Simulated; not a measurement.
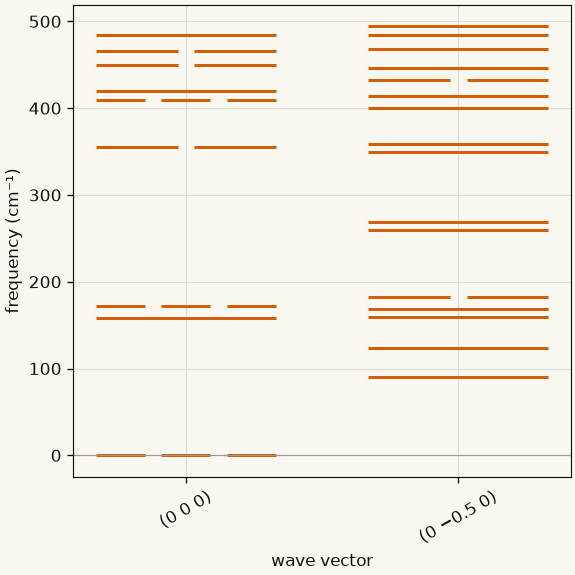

The picture above shows the phonon frequencies at several wave vectors (in fractions of the reciprocal vectors of the given cell). Imaginary frequencies are drawn as negative.

How it was computed, with an electronic-structure code: harmonic phonon frequencies at the irreducible points of a q mesh with atoms at rest in the given cell, q in fractions of the reciprocal cell vectors, no long-range term at q = 0, imaginary frequencies are negative, the first points where there are many; plane waves with PAW datasets. Level: PBE, no spin polarisation.

### For which of these solids was it computed?
A. Si, P6_122 (No. 178), 22.2 Å³/atom
B. LiF, I-42m (No. 121), 13.8 Å³/atom
C. BeH₂, Cc (No. 9), 8.2 Å³/atom

A, Si: modes from 0.0 to 494.5 cm⁻¹. The others give: LiF, modes from 0.0 to 715.3 cm⁻¹; BeH₂, modes from 0.0 to 2081.1 cm⁻¹.

For Si, limits of the calculation: response not fully shown to be converged on the k mesh.

Run times: 3 timed runs behind this (PBE phonon) needed 4.6 to 13 min of wall time each, on 1 to 4 threads of Arm Neoverse V2 or Intel Xeon Platinum 8259CL (Skylake/Cascade Lake). The hosts were shared with other jobs. The program was a development build.
